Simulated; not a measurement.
# Two runs on Ti

System: Ti (P6mm, 3 atoms in the cell).
Method of run 1: DFT PBE, scalar-relativistic, plane waves, PAW, no spin polarisation.

The structure was made by a generator, so it may or may not be a known phase. Text and figures count atoms from 1; the logs count them from 0 in places.

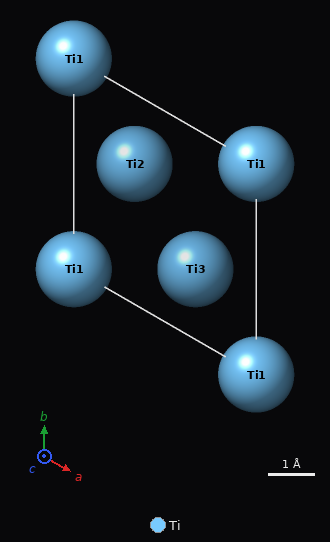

The structure as given in the input (spheres-only view of the cell of the calculation, along the c axis; atoms are numbered from 1 in the order of the input).

Input file, run 1:
```yaml
crystal:
  lattice:
    - [4.58619039, 0.0, 0.0]
    - [-2.2930952, 3.97175738, 0.0]
    - [0.0, 0.0, 2.8369317]
  atoms:
    - { symbol: Ti, position: [0.0, 0.0, 0.89361702] }
    - { symbol: Ti, position: [0.33333333, 0.66666667, 0.55319149] }
    - { symbol: Ti, position: [0.66666667, 0.33333333, 0.55319149] }
basis:
  ecutwfc: 420
kpoints:
  mp_grid: { grid: [6, 6, 6] }
hamiltonian:
  xc: pbe
scf:
  occupations: { method: gaussian, width: 0.1 }
  lower_state_search: "off"
output:
  forces: true
  stress: true
  eigenvalues: true
```

Launched with:
```bash
dft run input.yaml --threads 1 --pin off --max-ram 2560MiB --backend cpu --events-out ev --progress --plain --runs-dir out
```

Hardware: 1 thread of Arm Neoverse V2, 24 GiB of memory available, shared host.

Output, shortened to warnings, some set-up lines, iterations and results (run 1):
```
Basis set: ecut = 420 eV, 987 PW (Γ), exchange–correlation on 64×64×40 points (8 copies of the dense FFT grid, shifted against one another)
Symmetry: 12 space group operations
k-points: 28 of 216 (time reversal used)
Initial density: superposition of atomic densities (neutral atoms: chi_scale 0, normalization atom), corrected by the library's trained network
[...]
SCF iter   1: F=—  HF=-7498.528694 eV  |F-HF|=—  |Δ(HF+E_count)|=         —  Δρ=1.04e-2  dr2=7.97e-2  ethr=1.77e-3  ⟨swp⟩=4.1  Hψ=2130  notcnv=0
SCF iter   2: F=—  HF=-7498.521575 eV  |F-HF|=—  |Δ(HF+E_count)|=   7.12e-3  Δρ=6.67e-3  dr2=3.93e-2  ethr=2.21e-4  ⟨swp⟩=1.0  Hψ=840  notcnv=0
SCF iter   3: F=—  HF=-7498.517854 eV  |F-HF|=—  |Δ(HF+E_count)|=   3.72e-3  Δρ=9.89e-4  dr2=8.93e-4  ethr=1.09e-4  ⟨swp⟩=2.0  Hψ=735  notcnv=0
SCF iter   4: F=—  HF=-7498.517775 eV  |F-HF|=—  |Δ(HF+E_count)|=   7.90e-5  Δρ=2.81e-4  dr2=8.27e-5  ethr=2.48e-6  ⟨swp⟩=2.1  Hψ=806  notcnv=0
SCF iter   5: F=—  HF=-7498.517726 eV  |F-HF|=—  |Δ(HF+E_count)|=   4.88e-5  Δρ=7.10e-5  dr2=2.00e-6  ethr=2.30e-7  ⟨swp⟩=1.7  Hψ=644  notcnv=0
SCF iter   6: F=—  HF=-7498.517726 eV  |F-HF|=—  |Δ(HF+E_count)|=   7.91e-9  Δρ=1.88e-5  dr2=1.95e-7  ethr=5.54e-9  ⟨swp⟩=2.0  Hψ=987  notcnv=0
SCF iter   7: F=-7498.517726 eV  HF=-7498.517726 eV  |F-HF|=1.35e-9  |Δ(HF+E_count)|=   2.54e-9  Δρ=2.74e-6  dr2=3.13e-9  ethr=2.78e-10  ⟨swp⟩=3.5  Hψ=1848  notcnv=0
SCF 1 converged in 7 iterations: F = -7498.517726 eV  dr2 = 3.13e-9
SCF converged after 7 iterations
Free energy (F): -7498.517726 eV
Harris-Foulkes:  -7498.517726 eV  (|F-HF|=1.35e-9)
Internal energy: -7498.506063 eV  (E = F + TS)
E sigma→0 (E₀):  -7498.511894 eV
Entropy (-TS):   -0.011663 eV (-3.888 meV/atom)
Fermi energy:    13.228978 eV
--- Per-component energies (eV) ---
  E_band       = -467.824285
  E_kinetic    = 819.468566
  E_local      = -2460.615987  (includes V_loc(G=0)·N_el)
  E_nonlocal   = 25.510819
  E_hartree    = 1014.141797
  E_xc         = -292.719311
  E_vxc        = -366.260684  (∫ρ·V_xc dr)
  E_paw        = -3143.701005  (= ΣΔE_a)
  E_vpaw       = -514.210236  (= ΣTr[D̂ρ^β])
  E_aug_tail   = 0.000370  (compensation charges beyond the density's cutoff)
  E_ewald      = -3460.591312
  E_smearing   = -0.011663  (= −TS)
  E_closure    = -0.000000  (closes the sum)
  Σ components = -7498.517726   (vs F -7498.517726, Δ=0.00e0)
--- Forces (eV/Å), atoms counted from 1 ---
  atom   1  Ti     0.00000000     0.00000000     1.86652833
  atom   2  Ti     0.00000000     0.00000000    -0.93326679
  atom   3  Ti     0.00000000    -0.00000000    -0.93326679
  max |Σ_I F_I| component: 5.25e-6 eV/Å
--- Stress (GPa, compression-positive) ---
        2.364039       0.000000       0.000000
        0.000000       2.364039       0.000000
       -0.000000       0.000000       0.562591
  P = ⅓ Tr σ = 1.7636 GPa (17.636 kbar)
```

The input of run 2 differs as follows (lines with − go, lines with + come):
```diff
-    - [4.58619039, 0.0, 0.0]
-    - [-2.2930952, 3.97175738, 0.0]
-    - [0.0, 0.0, 2.8369317]
+    - [4.5794320692, 0.0, 0.0]
+    - [-2.2897160346, 3.9659045068, 0.0]
+    - [0.0, 0.0, 2.8350930224]
-    - { symbol: Ti, position: [0.0, 0.0, 0.89361702] }
-    - { symbol: Ti, position: [0.33333333, 0.66666667, 0.55319149] }
-    - { symbol: Ti, position: [0.66666667, 0.33333333, 0.55319149] }
+    - { symbol: Ti, position: [0.0, 0.0, 0.0], spin: 1.0 }
+    - { symbol: Ti, position: [0.3333333333, 0.6666666667, 0.5], spin: 1.0 }
+    - { symbol: Ti, position: [0.6666666667, 0.3333333333, 0.5], spin: 1.0 }
+  populations: true
+magnetization:
+  spin_polarized: true
```

What does this change do to the results?

With the same functional and potentials, run 2 lies 169.5 meV per atom lower. The pressure goes from 1.76 to −0.01 GPa. The largest force goes from 1.867 to 0.000 eV/Å. The volume per atom goes from 17.23 to 17.16 Å³. With spin allowed, the absolute moment of the cell comes to 0.00 μB. The SCF takes 22 iterations against 7. On the same kind of shared host run 2 took about 2.5 times as long. The two runs start from different initial densities, which also moves the count.

Output, shortened to warnings, some set-up lines, iterations and results (run 2):
```
WARN: the starting moments were not kept: the SCF closed with an absolute magnetisation of 9.8e-6 μB, where they sum to 3 μB in size (3 sites). That is at most 0.1 of that sum. Measured as dr2_m measures the in/out step, that magnetisation stands 1.3e-11 eV from none, at or under the dr2_threshold of 1.0e-7 eV: it is no larger than a step whose dr2_m would equal this threshold. The system may …
Basis set: ecut = 420 eV, 987 PW (Γ), exchange–correlation on 64×64×40 points (8 copies of the dense FFT grid, shifted against one another)
Symmetry: 24 space group operations
k-points: 28 of 216
Initial density: superposition of atomic densities (chi_scale 0.1, normalization cell)
[...]
SCF iter   1: F=—  HF=-7499.138076 eV  |F-HF|=—  |Δ(HF+E_count)|=         —  Δρ=7.99e-2 (↑7.99e-2 ↓3.68e-2)  dr2=2.05e0  dr2_m=1.42e0  M=0.688 μB ∫|m|=0.689 μB  β_m=0.30  …
SCF iter   2: F=—  HF=-7498.955546 eV  |F-HF|=—  |Δ(HF+E_count)|=   1.83e-1  Δρ=5.47e-2 (↑5.47e-2 ↓3.00e-2)  dr2=7.32e-1  dr2_m=7.75e-1  M=0.570 μB ∫|m|=0.570 μB  β_m=0.30  …
SCF iter   3: F=—  HF=-7499.109749 eV  |F-HF|=—  |Δ(HF+E_count)|=   1.54e-1  Δρ=4.07e-2 (↑4.07e-2 ↓4.01e-2)  dr2=3.12e0  dr2_m=4.43e-1  M=0.442 μB ∫|m|=0.443 μB  β_m=0.30  …
SCF iter   4: F=—  HF=-7498.932877 eV  |F-HF|=—  |Δ(HF+E_count)|=   1.77e-1  Δρ=2.42e-2 (↑2.11e-2 ↓2.42e-2)  dr2=3.44e-2  dr2_m=2.30e-1  M=0.417 μB ∫|m|=0.417 μB  β_m=0.30  …
SCF iter   5: F=—  HF=-7498.972310 eV  |F-HF|=—  |Δ(HF+E_count)|=   3.94e-2  Δρ=1.82e-2 (↑1.82e-2 ↓1.66e-2)  dr2=2.89e-2  dr2_m=1.40e-1  M=0.322 μB ∫|m|=0.324 μB  β_m=0.30  …
[... 13 lines ...]
SCF iter  19: F=—  HF=-7499.026189 eV  |F-HF|=—  |Δ(HF+E_count)|=   2.86e-8  Δρ=1.04e-5 (↑1.04e-5 ↓9.94e-6)  dr2=3.82e-7  dr2_m=8.01e-9  M=0.000 μB ∫|m|=0.000 μB  β_m=0.50  …
SCF iter  20: F=-7499.026189 eV  HF=-7499.026189 eV  |F-HF|=1.95e-9  |Δ(HF+E_count)|=   1.67e-9  Δρ=1.90e-6 (↑1.90e-6 ↓1.35e-6)  dr2=3.33e-10  dr2_m=1.15e-9  M=0.000 μB …
SCF iter  21: F=-7499.026189 eV  HF=-7499.026189 eV  |F-HF|=2.24e-10  |Δ(HF+E_count)|=   3.92e-9  Δρ=6.19e-7 (↑6.19e-7 ↓5.02e-7)  dr2=5.97e-11  dr2_m=1.28e-10  M=-0.000 μB …
SCF iter  22: F=-7499.026189 eV  HF=-7499.026189 eV  |F-HF|=2.09e-11  |Δ(HF+E_count)|=  4.53e-10  Δρ=2.22e-7 (↑1.77e-7 ↓2.22e-7)  dr2=5.73e-12  dr2_m=1.78e-11  M=-0.000 μB …
SCF 1 converged in 22 iterations: F = -7499.026189 eV  dr2 = 5.73e-12
SCF converged after 22 iterations
Magnetization: -0.0000 μB (18.0000 up, 18.0000 down)
Absolute magnetization: 0.0000 μB (∫|ρ↑−ρ↓|, with the PAW one-centre terms)
Spin contamination: 0.0000 ħ² per cell (⟨S²⟩ above its minimum at these occupations)
Per-site moments (μB) at R_I (Å): [(-3.315226741416885e-6, 1.16947587174), (-5.46839334548387e-7, 1.0906237393744465), (-5.468393345903592e-7, 1.0906237393744465)]
Free energy (F): -7499.026189 eV
Harris-Foulkes:  -7499.026189 eV  (|F-HF|=2.09e-11)
Internal energy: -7499.011976 eV  (E = F + TS)
E sigma→0 (E₀):  -7499.019083 eV
Entropy (-TS):   -0.014214 eV (-4.738 meV/atom)
Fermi energy:    13.423818 eV
--- Per-component energies (eV) ---
  E_band       = -467.331703
  E_kinetic    = 817.723559
  E_local      = -2427.999980  (includes V_loc(G=0)·N_el)
  E_nonlocal   = 24.341016
  E_hartree    = 998.839378
  E_xc         = -292.642805
  E_vxc        = -366.144713  (∫ρ·V_xc dr)
  E_paw        = -3142.930756  (= ΣΔE_a)
  E_vpaw       = -512.930843  (= ΣTr[D̂ρ^β])
  E_aug_tail   = 0.000369  (compensation charges beyond the density's cutoff)
  E_ewald      = -3476.342756
  E_smearing   = -0.014214  (= −TS)
  E_closure    = 0.000000  (closes the sum)
  Σ components = -7499.026189   (vs F -7499.026189, Δ=0.00e0)
--- Forces (eV/Å), atoms counted from 1 ---
  atom   1  Ti    -0.00000000     0.00000000     0.00000000
  atom   2  Ti     0.00000000    -0.00000000     0.00000000
  atom   3  Ti    -0.00000000     0.00000000    -0.00000000
  max |Σ_I F_I| component: 3.70e-17 eV/Å
--- Stress (GPa, compression-positive) ---
        0.088161       0.000000      -0.000000
        0.000000       0.088161      -0.000000
       -0.000000      -0.000000      -0.197561
  P = ⅓ Tr σ = -0.0071 GPa (-0.071 kbar)
--- Löwdin populations: 3 sites ---
  site symbol       q [e]    m [muB]
     0     Ti     11.7273    -0.0000
     1     Ti     11.9228    -0.0000
     2     Ti     11.9228    -0.0000
  spilling = 0.011864 (of n_electrons = 36.000000)
```

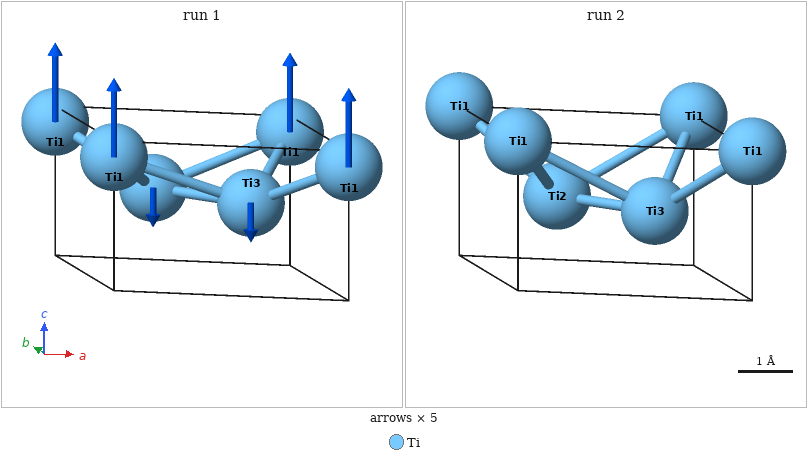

The two input geometries at one scale (ball-and-stick view of the cell of the calculation, seen slightly off an axis). The blue arrows on the first give the shifts of the atoms relative to the cell, with their mean removed, magnified 5 times. The largest move relative to the cell is that of Ti1, 0.30 Å. (The mean shift of all atoms is removed.) The volume changes by −0.4 %, with a = b 4.586 → 4.579 Å (−0.1 %), c 2.837 → 2.835 Å (−0.1 %). Among the contacts that change: Ti1–Ti2 2.818 → 3.000 Å.

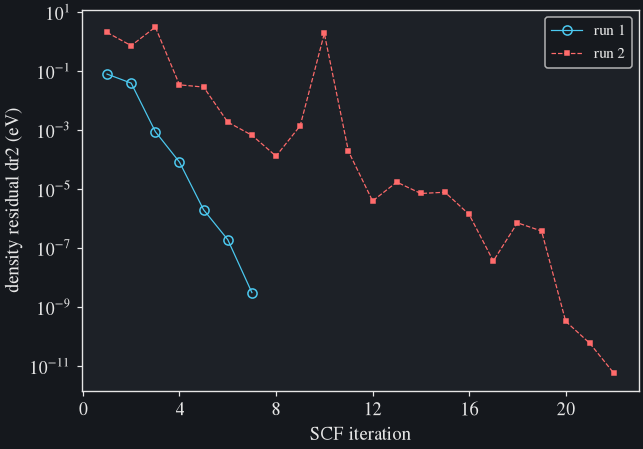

Convergence of the two runs: density residual dr2 against the SCF iteration. Run 1 takes 7 iterations in all, and run 2 takes 22.

The two runs side by side:

```csv
quantity,run 1,run 2
outcome,converged,converged
free energy per atom (eV),−2499.5059,−2499.6754
"energy per atom, smearing taken to zero (eV)",−2499.5040,−2499.6730
gap on the mesh (eV),0.00,0.00
pressure (GPa),1.76,−0.01
volume per atom (Å³),17.23,17.16
largest force (eV/Å),1.867,0.000
SCF iterations,7,22
irreducible k-points,28,28
plane waves at Γ,987,987
net moment of the cell (μB),–,0.00
absolute moment of the cell (μB),–,0.00
wall time (shared host),3.8 s,9.5 s
```

For run 2: Warnings: starting moments were lost or changed.
